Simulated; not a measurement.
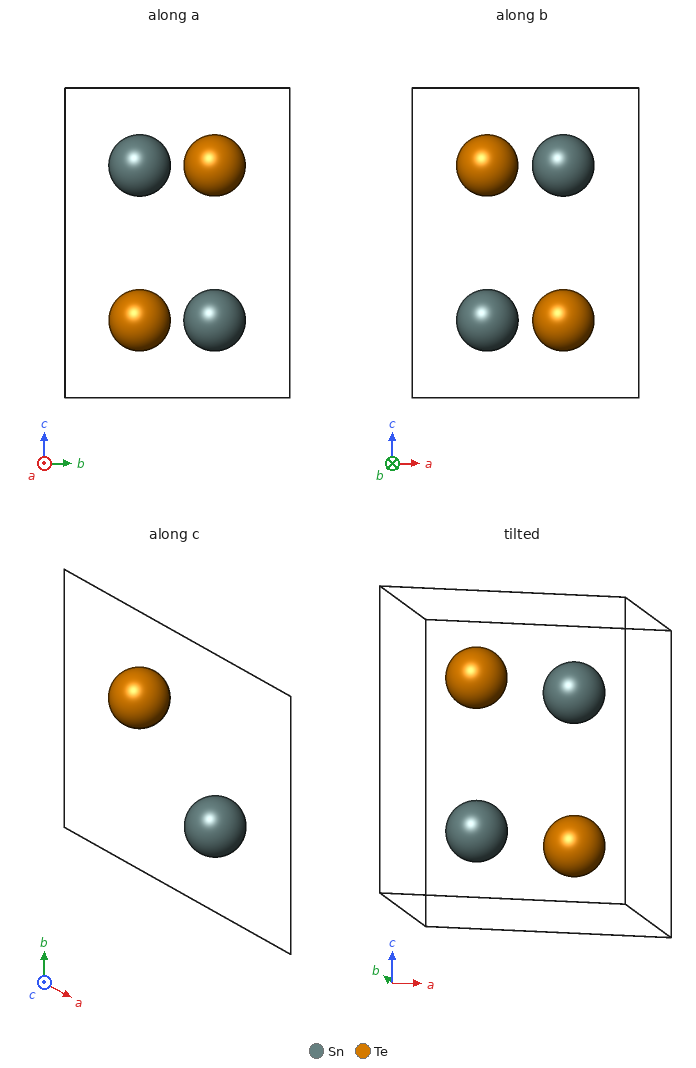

Structure drawing (spheres-only), viewed along the a axis, along the b axis, along the c axis and slightly off an axis. The frame is the unit cell; atoms at its boundary are shown with their periodic copies.

Lattice parameters: a = 5.388 Å, b = 5.351 Å, c = 6.424 Å, α = 90.00°, β = 90.00°, γ = 119.32°. Put a along x and b in the xy plane.

Turn the picture into a POSCAR file, with free fractional coordinates to two decimals.

Answer.
```
Sn Te
1.0
     5.388    0.000    0.000
    -2.620    4.666    0.000
     0.000    0.000    6.424
Sn Te
2 2
Direct
  0.33 0.67 0.25
  0.67 0.33 0.75
  0.67 0.33 0.25
  0.33 0.67 0.75
```

The structure comes from a structure type filled with these elements by a generator (whether the compound takes this form wasn't checked). The cell was then strained or its atoms displaced on purpose. A calculation with the program used it as input.

The PBE single point behind this (4 atoms in its input) needed 13 s of wall time on 4 threads (processor not recorded). Launch command: `dft run input.yaml --threads 4 --pin off --max-ram 3686MiB --backend cpu --events-out ev --progress --plain --runs-dir out`. The program was a development build.
